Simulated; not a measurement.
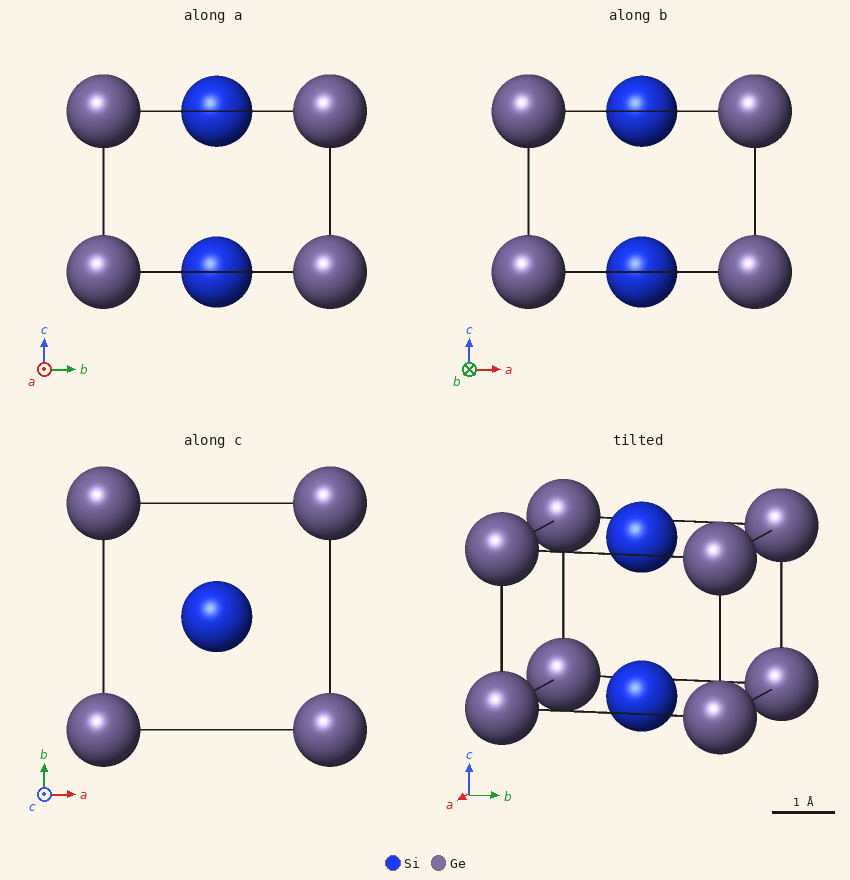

Spheres-only representation of a periodic structure, projected along the a axis, along the b axis, along the c axis and slightly off an axis. The parallelepiped is the conventional unit cell.

Lattice parameters: a = 3.7004 Å, b = 3.7004 Å, c = 2.6256 Å, α = 90.000°, β = 90.000°, γ = 90.000°.

**From the views, write a CIF in P1 with every atom of the cell.**

```cif
data_structure
_symmetry_space_group_name_H-M 'P 1'
_symmetry_Int_Tables_number 1
_cell_length_a 3.7004
_cell_length_b 3.7004
_cell_length_c 2.6256
_cell_angle_alpha 90.000
_cell_angle_beta 90.000
_cell_angle_gamma 90.000
_cell_volume 35.95
loop_
_atom_site_label
_atom_site_type_symbol
_atom_site_fract_x
_atom_site_fract_y
_atom_site_fract_z
_atom_site_occupancy
Si1 Si 0.5000 0.5000 0.0000 1
Ge1 Ge 0.0000 0.0000 0.0000 1
```

The model was built from a random cell made by a generator, so it need not be a real form of the compound. Atoms and cell were optimised with DFT PBE, scalar-relativistic, plane waves, PAW.

Timing: a run of the PBE cell relaxation behind this (2 atoms in its input) took 2.1 min of wall time on one thread of Arm Neoverse V1, with a peak memory of 0.64 GiB. The host was shared, and the program was a development build.
